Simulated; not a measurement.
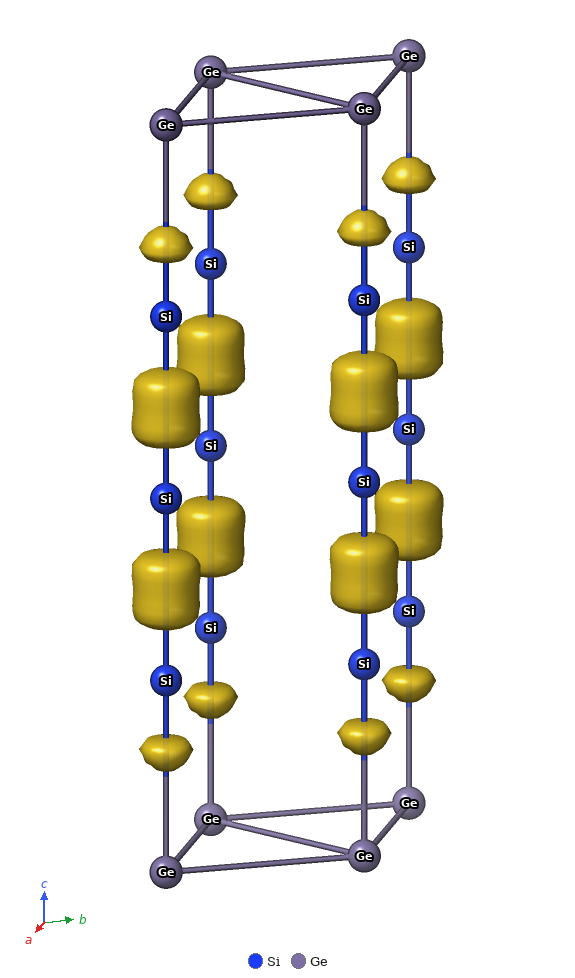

Si₃Ge. Isosurface of the ELF at 0.8 (yellow), seen slightly off an axis. Only the valence region is drawn (cores and ρ < 0.01 e/Å³ removed). Sticks mark near contacts.

Space group P6/mmm; a structure generated by program, which may or may not match a known phase.

Level of theory: DFT PBE, scalar-relativistic, plane waves, PAW.

Core electrons are frozen (PAW), and the valence fields are smoothed inside the atomic spheres.

```xyz
4
Lattice="2.7150 0.0000 0.0000 -1.3575 2.3513 0.0000 0.0000 0.0000 10.1106" Properties=species:S:1:pos:R:3 pbc="T T T"
Si    0.0000    0.0000    5.0553
Si    0.0000    0.0000    7.5178
Si    0.0000    0.0000    2.5928
Ge    0.0000    0.0000    0.0000
```

### Describe the localisation domains.

At this value the surface marks out two regions between bonded Si–Si atoms and two lobes of the valence shell of Si pointing towards Ge (polar bonds), counted in one cell of 4 atoms. Regions shared between cells count once.

Values along some short contacts:
Si–Si (2.46 Å): the ELF peaks at about 0.90 between the atoms. Si–Ge (2.59 Å): the ELF peaks at about 0.85 in the valence shell of Si, 0.9 Å from its nucleus, and is about 0.80 at the midpoint.

### Does the calculation make it a metal, or give it a gap?

It is metallic or semimetallic at this level of theory: no gap opens.

Run time: the PBE single point behind this (4 atoms in its input) took 58 s of wall time on one thread of Arm Neoverse V1, with a peak memory of 0.57 GiB. Launch command: `dft run input.yaml --threads 1 --pin off --max-ram 2048MiB --backend cpu --events-out ev --progress --plain --runs-dir out`. The host was shared, so the time is rough. The program was a development build.
